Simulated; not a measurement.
Geometry relaxation, with input and output: AlP (part 1 of 2)

The run: geometry relaxation of AlP (P6₃mc, 4 atoms in the cell). Method and program: DFT, PBE, PAW with the program's default frozen-core files, scalar-relativistic, no spin polarisation.

The structure was built on a prototype by a generator; it need not be a known phase. Its volume is 1.20 times that of the source entry. It belongs to a series of runs on one base structure; here: wurtzite relaxed under pressure, PAW files. Figures and captions count atoms from 1; the log counts them from 0 in places.

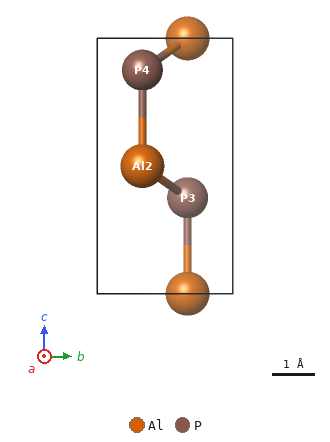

Figure 1. The input geometry (ball-and-stick view of the cell of the calculation, along the a axis; atoms are numbered from 1 in the order of the input).

### Summary

```json
{"quantity": "outcome", "value": "converged"}
{"quantity": "space group (tolerance 0.01 Å)", "value": "P6₃mc (186)"}
{"quantity": "electrons treated", "value": "16"}
{"quantity": "free energy", "value": "−2588.8725 eV"}
{"quantity": "Fermi energy", "value": "5.866 eV"}
{"quantity": "pressure", "value": "−0.03 GPa"}
{"quantity": "final volume", "value": "83.57 Å³"}
{"quantity": "largest force (length of the vector) at the end", "value": "under 0.001 eV/Å"}
{"quantity": "final cell", "value": "a = 3.888 Å, b = 3.888 Å, c = 6.383 Å, α = 90.00°, β = 90.00°, γ = 120.00°"}
{"quantity": "hardware", "value": "1 thread of Intel Xeon (Granite Rapids), 64 GiB of memory available, shared host"}
{"quantity": "wall time", "value": "20 s"}
{"quantity": "peak memory", "value": "0.4 GiB"}
```

### Input file
```yaml
crystal:
  lattice:
    - [3.8134583646, 0.0, 0.0]
    - [-1.9067291823, 3.30255182, 0.0]
    - [0.0, 0.0, 6.2159371343]
  atoms:
    - { symbol: Al, position: [0.3333333333, 0.6666666667, 0.0] }
    - { symbol: Al, position: [0.6666666667, 0.3333333333, 0.5] }
    - { symbol: P, position: [0.3333333333, 0.6666666667, 0.376] }
    - { symbol: P, position: [0.6666666667, 0.3333333333, 0.876] }
kpoints:
  mp_grid: { grid: [10, 10, 5] }
scf:
  occupations: { method: fermi_dirac, width: 0.1 }
hamiltonian:
  xc: pbe
  pseudopotentials: { kind: paw }
output:
  forces: true
  stress: true
  eigenvalues: true
  write_density: true
  write_potential: true
  elf: true
  volumetric_format: npy
relax:
  f_tol: 0.005
  max_steps: 40
  cell: { p_target: -0.028, stress_tol: 0.03 }
```

Run as:
```bash
dft run input.yaml --threads 1 --pin off --max-ram 3584MiB --backend cpu --events-out ev --progress --plain --runs-dir out
```

### What the program printed
```
Engine: dft, x86_64-unknown-linux-gnu
Pseudopotentials: kind: paw
Pseudopotential: Al, paw, valence charge 3, recommended cutoff 420 eV (normal), Al.paw
Pseudopotential: P, paw, valence charge 5, recommended cutoff 420 eV (normal), P.paw
Functional definition: PBE
  parameter kappa = 0.804
  parameter beta = 0.06672455060314922
  exchange = pbe_x(kappa = kappa, mu = beta*pi^2/3)
  correlation = pbe_c(beta = beta)
Crystal: 4 atoms, lattice volume = 78.284 Å³
Basis set: ecut = 420 eV, 1521 PW (Γ), exchange–correlation on 54×54×90 points (8 copies of the dense FFT grid, shifted against one another)
Bands: 12, of which v1, the nominal top of the filled ones, is band 8 counted from 1 (7 counted from 0)
Symmetry: 12 space group operations
Space group: P63mc (ITA 186), of the structure as read, at distance tolerance 4.3e-5 Å
k-points: 42 of 500 (time reversal used)
Non-local potential: Al, projectors of the file, l = 0: 2, l = 1: 2, l = 2: 1
Non-local potential: P, projectors of the file, l = 0: 2, l = 1: 2, l = 2: 2
PAW form: soft (Blöchl's): semilocal exchange-correlation on the pseudo side does not see the compensation charge
PAW one-centre angular grid: Al, 110 points (default); XC on 64 Gauss nodes
PAW one-centre angular grid: P, 110 points (default); XC on 64 Gauss nodes
Initial density: superposition of atomic densities (neutral atoms: chi_scale 0, normalization atom), corrected by the library's trained network
Initial wavefunctions: pseudopotential atomic-orbital guess
Functional: x = pbe(κ = 0.804, μ = 0.2195149727645171), c = pbe(β = 0.06672455060314922)
SCF iter   1: F=—  HF=-2588.776295 eV  |F-HF|=—  |Δ(HF+E_count)|=         —  Δρ=1.09e-3  dr2=1.36e-3  ethr=1.77e-3  ⟨swp⟩=6.8  Hψ=3943  notcnv=0
preconditioner: auto → none  [insulator: Δε(μ)=1.869 eV  Ē_g=8.628 eV  σ=0.100 eV  W_gap=1.00  n_scr=10 (ndim 8)  ℏωp=16.8 eV  f_vac=0.000  D(μ)=0.00/eV (n_scr^D=0)  ε∞_Penn≈4.8]
SCF iter   2: F=—  HF=-2588.775902 eV  |F-HF|=—  |Δ(HF+E_count)|=   3.93e-4  Δρ=3.49e-4  dr2=4.74e-5  ethr=8.48e-6  ⟨swp⟩=2.8  Hψ=1251  notcnv=0
SCF iter   3: F=—  HF=-2588.775950 eV  |F-HF|=—  |Δ(HF+E_count)|=   4.78e-5  Δρ=1.62e-4  dr2=1.05e-5  ethr=2.96e-7  ⟨swp⟩=2.5  Hψ=854  notcnv=0
iter 4 did not close the SCF: its close was put off for the readings that it lacked (scf_convergence_deferred on its scf_iter line)
SCF iter   4: F=-2588.775979 eV  HF=-2588.775979 eV  |F-HF|=4.45e-8  |Δ(HF+E_count)|=   2.95e-5  Δρ=1.02e-5  dr2=7.44e-8  ethr=6.57e-8  ⟨swp⟩=2.0  Hψ=839  notcnv=0
iter 5 did not close the SCF: its close was put off for the readings that it lacked (scf_convergence_deferred on its scf_iter line)
SCF iter   5: F=-2588.775979 eV  HF=-2588.775979 eV  |F-HF|=9.07e-9  |Δ(HF+E_count)|=   5.52e-8  Δρ=3.03e-6  dr2=4.28e-9  ethr=4.65e-10  ⟨swp⟩=2.4  Hψ=897  notcnv=0
SCF iter   6: F=-2588.775979 eV  HF=-2588.775979 eV  |F-HF|=1.49e-10  |Δ(HF+E_count)|=   1.03e-8  Δρ=3.45e-7  dr2=5.72e-11  ethr=2.67e-11  ⟨swp⟩=8.2  Hψ=3963  notcnv=0
SCF 1 converged in 6 iterations: F = -2588.775979 eV  dr2 = 5.72e-11
  greatest PAW one-centre occupation: 0.782 electrons in one spin orbital (limit 2), on the P atom at site 2 (counted from 0), in its partial waves of l = 0
relax step   1: F+E_penalty+E_count = -2588.77597936 eV  Δ(F+E_penalty+E_count) = +0.000e0 eV  max|allowed force component| = 3.353e-3 eV/Å  Δτ_max = 0.0000 Å  P = +6.145 GPa  Ω = 78.284 Å³  (6 SCF iters, dr2 threshold 1.00e-7 eV, accepted)
Crystal: 4 atoms, lattice volume = 82.097 Å³
Basis set: ecut = 420 eV, 1617 PW (Γ), exchange–correlation on 54×54×90 points (8 copies of the dense FFT grid, shifted against one another)
Initial density: handed on by an earlier stage of this run
Initial wavefunctions: those handed on with the density
iter 1 solved again at ethr=6.32e-5 eV; its pass at ethr=3.10e-3 eV (dr2=1.01e-2 eV) is discarded
SCF iter   1: F=—  HF=-2588.867662 eV  |F-HF|=—  |Δ(HF+E_count)|=         —  Δρ=2.68e-3  dr2=9.87e-3  ethr=6.32e-5  ⟨swp⟩=1.9  Hψ=4203  notcnv=0
preconditioner: auto → none  [insulator: Δε(μ)=1.921 eV  Ē_g=8.441 eV  σ=0.100 eV  W_gap=1.00  n_scr=10 (ndim 8)  ℏωp=16.4 eV  f_vac=0.000  D(μ)=0.00/eV (n_scr^D=0)  ε∞_Penn≈4.8]
SCF iter   2: F=—  HF=-2588.864877 eV  |F-HF|=—  |Δ(HF+E_count)|=   2.78e-3  Δρ=9.65e-4  dr2=8.70e-4  ethr=6.17e-5  ⟨swp⟩=2.7  Hψ=875  notcnv=0
SCF iter   3: F=—  HF=-2588.864760 eV  |F-HF|=—  |Δ(HF+E_count)|=   1.18e-4  Δρ=2.74e-4  dr2=8.06e-5  ethr=5.44e-6  ⟨swp⟩=2.2  Hψ=826  notcnv=0
SCF iter   4: F=—  HF=-2588.864716 eV  |F-HF|=—  |Δ(HF+E_count)|=   4.32e-5  Δρ=6.30e-5  dr2=2.39e-6  ethr=5.04e-7  ⟨swp⟩=2.8  Hψ=896  notcnv=0
SCF iter   5: F=-2588.864719 eV  HF=-2588.864719 eV  |F-HF|=1.95e-8  |Δ(HF+E_count)|=   2.42e-6  Δρ=4.41e-6  dr2=2.00e-8  ethr=2.50e-9  ⟨swp⟩=13.2  Hψ=4577  notcnv=0
SCF 2 converged in 5 iterations: F = -2588.864719 eV  dr2 = 2.00e-8
  greatest PAW one-centre occupation: 0.780 electrons in one spin orbital (limit 2), on the P atom at site 3 (counted from 0), in its partial waves of l = 0
relax step   2: F+E_penalty+E_count = -2588.86471877 eV  Δ(F+E_penalty+E_count) = -8.874e-2 eV  max|allowed force component| = 1.807e-2 eV/Å  Δτ_max = 0.0055 Å  P = +1.465 GPa  Ω = 82.097 Å³  energy of the carried Pulay correction = -8.072e-4 eV  (5 SCF iters, dr2 threshold 4.00e-7 eV, accepted)
Crystal: 4 atoms, lattice volume = 83.414 Å³
Basis set: ecut = 420 eV, 1665 PW (Γ), exchange–correlation on 54×54×90 points (8 copies of the dense FFT grid, shifted against one another)
iter 1 solved again at ethr=6.71e-6 eV; its pass at ethr=3.10e-3 eV (dr2=1.07e-3 eV) is discarded
SCF iter   1: F=—  HF=-2588.871218 eV  |F-HF|=—  |Δ(HF+E_count)|=         —  Δρ=8.64e-4  dr2=1.04e-3  ethr=6.71e-6  ⟨swp⟩=2.8  Hψ=4014  notcnv=0
preconditioner: auto → none  [insulator: Δε(μ)=1.949 eV  Ē_g=8.390 eV  σ=0.100 eV  W_gap=1.00  n_scr=10 (ndim 8)  ℏωp=16.3 eV  f_vac=0.000  D(μ)=0.00/eV (n_scr^D=0)  ε∞_Penn≈4.8]
SCF iter   2: F=—  HF=-2588.870925 eV  |F-HF|=—  |Δ(HF+E_count)|=   2.92e-4  Δρ=3.16e-4  dr2=9.48e-5  ethr=6.51e-6  ⟨swp⟩=2.8  Hψ=888  notcnv=0
SCF iter   3: F=—  HF=-2588.870852 eV  |F-HF|=—  |Δ(HF+E_count)|=   7.31e-5  Δρ=8.86e-5  dr2=8.82e-6  ethr=5.92e-7  ⟨swp⟩=2.3  Hψ=820  notcnv=0
SCF iter   4: F=-2588.870853 eV  HF=-2588.870853 eV  |F-HF|=2.21e-7  |Δ(HF+E_count)|=   1.10e-6  Δρ=2.05e-5  dr2=2.61e-7  ethr=2.50e-9  ⟨swp⟩=10.9  Hψ=4739  notcnv=0
SCF 3 converged in 4 iterations: F = -2588.870853 eV  dr2 = 2.61e-7
relax step   3: F+E_penalty+E_count = -2588.87085348 eV  Δ(F+E_penalty+E_count) = -6.135e-3 eV  max|allowed force component| = 2.926e-3 eV/Å  Δτ_max = 0.0023 Å  P = +0.092 GPa  Ω = 83.414 Å³  energy of the carried Pulay correction = -1.077e-3 eV  (4 SCF iters, dr2 threshold 4.00e-7 eV, accepted)
Crystal: 4 atoms, lattice volume = 83.502 Å³
iter 1 solved again at ethr=1.23e-7 eV; its pass at ethr=3.10e-3 eV (dr2=1.96e-5 eV) is discarded
SCF iter   1: F=—  HF=-2588.870919 eV  |F-HF|=—  |Δ(HF+E_count)|=         —  Δρ=1.49e-4  dr2=2.70e-5  ethr=1.23e-7  ⟨swp⟩=3.2  Hψ=4113  notcnv=0
preconditioner: auto → none  [insulator: Δε(μ)=1.964 eV  Ē_g=8.390 eV  σ=0.100 eV  W_gap=1.00  n_scr=10 (ndim 8)  ℏωp=16.3 eV  f_vac=0.000  D(μ)=0.00/eV (n_scr^D=0)  ε∞_Penn≈4.8]
SCF iter   2: F=—  HF=-2588.870851 eV  |F-HF|=—  |Δ(HF+E_count)|=   6.85e-5  Δρ=4.99e-5  dr2=1.92e-6  ethr=1.23e-7  ⟨swp⟩=2.4  Hψ=796  notcnv=0
SCF iter   3: F=—  HF=-2588.870851 eV  |F-HF|=—  |Δ(HF+E_count)|=   1.22e-7  Δρ=1.34e-5  dr2=1.34e-7  ethr=1.20e-8  ⟨swp⟩=2.5  Hψ=867  notcnv=0
SCF iter   4: F=-2588.870851 eV  HF=-2588.870851 eV  |F-HF|=2.72e-9  |Δ(HF+E_count)|=   5.46e-8  Δρ=3.09e-6  dr2=7.04e-9  ethr=8.23e-10  ⟨swp⟩=10.3  Hψ=3839  notcnv=0
SCF 4 converged in 4 iterations: F = -2588.870851 eV  dr2 = 7.04e-9
relax step   4: F+E_penalty+E_count = -2588.87085092 eV  Δ(F+E_penalty+E_count) = +2.566e-6 eV  max|allowed force component| = 1.961e-2 eV/Å  Δτ_max = 0.0006 Å  P = +0.006 GPa  Ω = 83.502 Å³  energy of the carried Pulay correction = -1.095e-3 eV  (4 SCF iters, dr2 threshold 1.32e-7 eV, accepted)
Crystal: 4 atoms, lattice volume = 83.526 Å³
iter 1 solved again at ethr=3.38e-8 eV; its pass at ethr=3.10e-3 eV (dr2=5.41e-6 eV) is discarded
SCF iter   1: F=—  HF=-2588.870947 eV  |F-HF|=—  |Δ(HF+E_count)|=         —  Δρ=8.15e-5  dr2=6.31e-6  ethr=3.38e-8  ⟨swp⟩=3.4  Hψ=3979  notcnv=0
preconditioner: auto → none  [insulator: Δε(μ)=1.963 eV  Ē_g=8.389 eV  σ=0.100 eV  W_gap=1.00  n_scr=10 (ndim 8)  ℏωp=16.3 eV  f_vac=0.000  D(μ)=0.00/eV (n_scr^D=0)  ε∞_Penn≈4.8]
SCF iter   2: F=—  HF=-2588.870886 eV  |F-HF|=—  |Δ(HF+E_count)|=   6.11e-5  Δρ=3.34e-5  dr2=6.33e-7  ethr=3.38e-8  ⟨swp⟩=2.8  Hψ=841  notcnv=0
SCF iter   3: F=—  HF=-2588.870886 eV  |F-HF|=—  |Δ(HF+E_count)|=   2.21e-8  Δρ=9.14e-6  dr2=4.74e-8  ethr=3.96e-9  ⟨swp⟩=1.0  Hψ=516  notcnv=0
SCF iter   4: F=-2588.870886 eV  HF=-2588.870886 eV  |F-HF|=7.55e-11  |Δ(HF+E_count)|=   6.38e-9  Δρ=6.39e-7  dr2=3.34e-10  ethr=1.50e-10  ⟨swp⟩=10.1  Hψ=3612  notcnv=0
SCF 5 converged in 4 iterations: F = -2588.870886 eV  dr2 = 3.34e-10
relax step   5: F+E_penalty+E_count = -2588.87088630 eV  Δ(F+E_penalty+E_count) = -3.538e-5 eV  max|allowed force component| = 3.276e-4 eV/Å  Δτ_max = 0.0010 Å  P = -0.020 GPa  Ω = 83.526 Å³  energy of the carried Pulay correction = -1.100e-3 eV  (4 SCF iters, dr2 threshold 2.40e-8 eV, accepted)
Initial wavefunctions: pseudopotential atomic-orbital guess (no wavefunctions were taken with the density)
iter 1 solved again at ethr=5.12e-8 eV; its pass at ethr=3.10e-3 eV (dr2=8.19e-6 eV) is discarded
SCF iter   1: F=—  HF=-2588.872534 eV  |F-HF|=—  |Δ(HF+E_count)|=         —  Δρ=5.32e-5  dr2=2.32e-7  ethr=5.12e-8  ⟨swp⟩=4.3  Hψ=5786  notcnv=0
SCF iter   2: F=—  HF=-2588.872480 eV  |F-HF|=—  |Δ(HF+E_count)|=   5.42e-5  Δρ=2.72e-5  dr2=5.82e-8  ethr=1.45e-9  ⟨swp⟩=2.1  Hψ=871  notcnv=0
SCF iter   3: F=—  HF=-2588.872482 eV  |F-HF|=—  |Δ(HF+E_count)|=   1.47e-6  Δρ=3.56e-6  dr2=5.17e-9  ethr=3.64e-10  ⟨swp⟩=2.0  Hψ=845  notcnv=0
SCF iter   4: F=—  HF=-2588.872482 eV  |F-HF|=—  |Δ(HF+E_count)|=   1.77e-8  Δρ=4.77e-7  dr2=8.12e-11  ethr=3.23e-11  ⟨swp⟩=2.0  Hψ=840  notcnv=0
SCF iter   5: F=-2588.872482 eV  HF=-2588.872482 eV  |F-HF|=9.09e-13  |Δ(HF+E_count)|=  2.68e-10  Δρ=7.17e-8  dr2=4.73e-12  ethr=1.00e-12  ⟨swp⟩=8.6  Hψ=3190  notcnv=0
SCF 6 converged in 5 iterations: F = -2588.872482 eV  dr2 = 4.73e-12
  greatest PAW one-centre occupation: 0.780 electrons in one spin orbital (limit 2), on the P atom at site 2 (counted from 0), in its partial waves of l = 0
relax step   6: F+E_penalty+E_count = -2588.87248159 eV  Δ(F+E_penalty+E_count) = -1.595e-3 eV  max|allowed force component| = 3.818e-4 eV/Å  Δτ_max = 0.0000 Å  P = +0.012 GPa  Ω = 83.526 Å³  stress off target by 4.06e-2 GPa  SCF on the basis re-selected at this cell (its energy is not comparable with the rows above)  (5 SCF iters)
basis re-selected at this cell: Δ(F+E_penalty+E_count) = -1.595e-3 eV, ΔP = +0.032 GPa vs the last step (what re-selecting the basis moved, of the pressure what is left beyond the Pulay correction that the steps carried, after the strain that the cell walked since its last selection, with what the two solves' SCF thresholds leave and, on support functions, any second-order correction that the steps lacked; it is no measure of the basis error at this ecutwfc). This SCF's stress stands 4.06e-2 GPa from its target on what of the cell is left free (relax.cell.stress_tol is 3.00e-2 GPa) and its largest allowed force component is 3.82e-4 eV/Å (relax.f_tol is 5.00e-3 eV/Å): not within both, so this SCF does not close the relaxation
Crystal: 4 atoms, lattice volume = 83.566 Å³
iter 1 solved again at ethr=5.74e-9 eV; its pass at ethr=3.10e-3 eV (dr2=9.18e-7 eV) is discarded
SCF iter   1: F=—  HF=-2588.872532 eV  |F-HF|=—  |Δ(HF+E_count)|=         —  Δρ=2.50e-5  dr2=8.82e-7  ethr=5.74e-9  ⟨swp⟩=2.6  Hψ=3930  notcnv=0
preconditioner: auto → none  [insulator: Δε(μ)=1.963 eV  Ē_g=8.387 eV  σ=0.100 eV  W_gap=1.00  n_scr=10 (ndim 8)  ℏωp=16.2 eV  f_vac=0.000  D(μ)=0.00/eV (n_scr^D=0)  ε∞_Penn≈4.8]
SCF iter   2: F=—  HF=-2588.872472 eV  |F-HF|=—  |Δ(HF+E_count)|=   5.96e-5  Δρ=9.12e-6  dr2=7.81e-8  ethr=5.51e-9  ⟨swp⟩=2.7  Hψ=844  notcnv=0
SCF iter   3: F=—  HF=-2588.872472 eV  |F-HF|=—  |Δ(HF+E_count)|=   1.09e-8  Δρ=2.53e-6  dr2=7.01e-9  ethr=4.88e-10  ⟨swp⟩=2.1  Hψ=788  notcnv=0
SCF iter   4: F=-2588.872472 eV  HF=-2588.872472 eV  |F-HF|=1.68e-10  |Δ(HF+E_count)|=  9.29e-10  Δρ=5.62e-7  dr2=1.96e-10  ethr=2.57e-11  ⟨swp⟩=8.9  Hψ=3396  notcnv=0
SCF 7 converged in 4 iterations: F = -2588.872472 eV  dr2 = 1.96e-10
relax step   7: F+E_penalty+E_count = -2588.87247215 eV  Δ(F+E_penalty+E_count) = +9.444e-6 eV  max|allowed force component| = 1.207e-5 eV/Å  Δτ_max = 0.0000 Å  P = -0.028 GPa  Ω = 83.566 Å³  energy of the carried Pulay correction = -7.482e-6 eV  (4 SCF iters, dr2 threshold 4.11e-9 eV, accepted)
iter 1 solved again at ethr=5.14e-8 eV; its pass at ethr=3.10e-3 eV (dr2=8.23e-6 eV) is discarded
SCF iter   1: F=—  HF=-2588.872540 eV  |F-HF|=—  |Δ(HF+E_count)|=         —  Δρ=1.72e-6  dr2=3.83e-10  ethr=5.14e-8  ⟨swp⟩=4.3  Hψ=5795  notcnv=0
eigensolver tolerance schedule: the retry pair's looser diagonalisation over-reported the residual by 21489.33 of it (diagonalisation noise at 0.55 of the residual, at the tolerance the schedule requests for it); recorded, not acted on — ethr = c·dr2/N_el stays at c = 1.0e-1
SCF iter   2: F=—  HF=-2588.872482 eV  |F-HF|=—  |Δ(HF+E_count)|=   5.85e-5  Δρ=9.34e-7  dr2=2.14e-10  ethr=2.39e-12  ⟨swp⟩=4.3  Hψ=1379  notcnv=0
SCF iter   3: F=—  HF=-2588.872482 eV  |F-HF|=—  |Δ(HF+E_count)|=   5.02e-9  Δρ=5.90e-7  dr2=6.15e-11  ethr=1.34e-12  ⟨swp⟩=2.0  Hψ=764  notcnv=0
SCF iter   4: F=-2588.872482 eV  HF=-2588.872482 eV  |F-HF|=1.82e-12  |Δ(HF+E_count)|=   3.55e-9  Δρ=6.64e-8  dr2=3.87e-12  ethr=1.00e-12  ⟨swp⟩=6.2  Hψ=3273  notcnv=0
SCF 8 converged in 4 iterations: F = -2588.872482 eV  dr2 = 3.87e-12
relax step   8: F+E_penalty+E_count = -2588.87248171 eV  Δ(F+E_penalty+E_count) = -9.565e-6 eV  max|allowed force component| = 1.170e-5 eV/Å  Δτ_max = 0.0000 Å  P = -0.028 GPa  Ω = 83.566 Å³  stress off target by 3.61e-4 GPa  SCF on the basis re-selected at this cell (its energy is not comparable with the rows above)  (4 SCF iters)
```

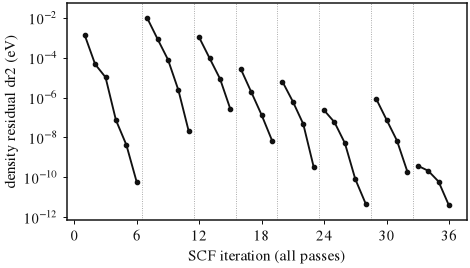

Figure 2. Convergence of the self-consistent field: density residual dr2 against the SCF iteration. The dotted lines part the SCF passes of the relaxation: geometry steps, rejected trials and re-solves on a re-selected basis. The 8 passes take 4 to 6 iterations each, 36 in all.

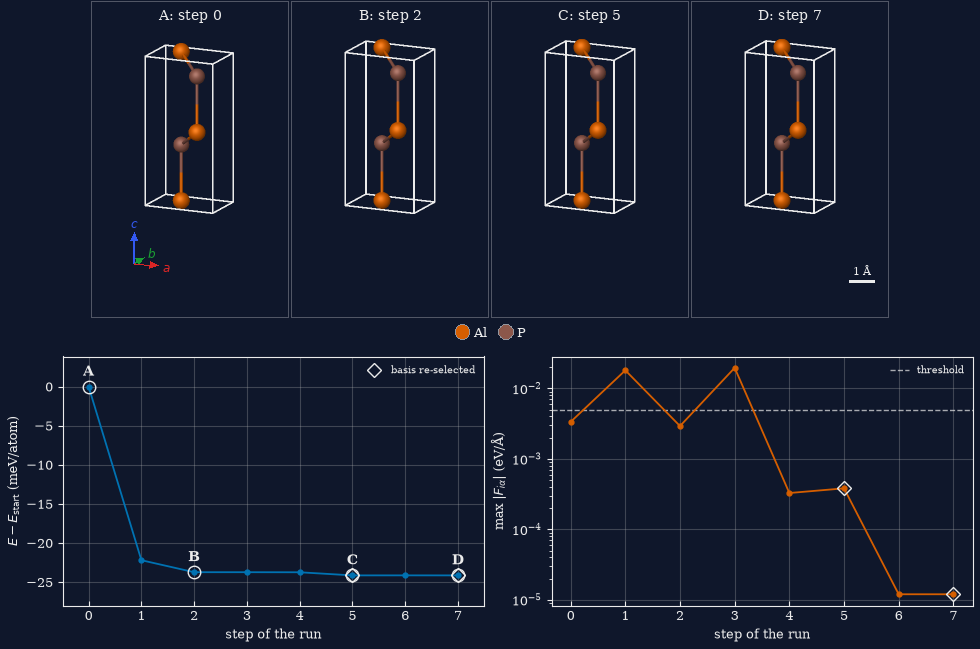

Figure 3. Frames of the relaxation (ball-and-stick view of the cell of the calculation, seen slightly off an axis) above the curves, on which the letters mark them (the first geometry is step 0 here and step 1 in the log).
